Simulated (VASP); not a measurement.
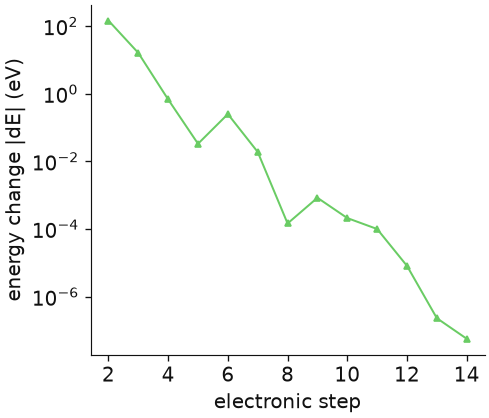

The plot shows the electronic steps of a calculation: energy change |dE|.

The run: InAs (F-43m, 2 atoms in the cell), by DFT, PBE with spin-orbit coupling, plane waves, PAW (VASP 6.6.1); cutoff 520 eV, 8×8×8 k-mesh, Fermi–Dirac smearing of 0.02 eV.

Was self-consistency reached?

The run converged; it took 14 steps. The energy change falls unevenly and jumps up by a factor of two or more twice on the way down. The jump at step 6 comes where the charge density, held fixed for the first 5 steps, starts to be updated.

What is the energy change at the start and at the end?

It starts near 100 and ends near 6 × 10⁻⁸ eV.

Run time: the VASP run behind this (2 atoms in its input) took 2.4 min on one MPI rank of Intel Xeon Platinum 8488C. Launch command: `mpirun -np 1 vasp_ncl`. The host was shared with other jobs, which can slow a run.
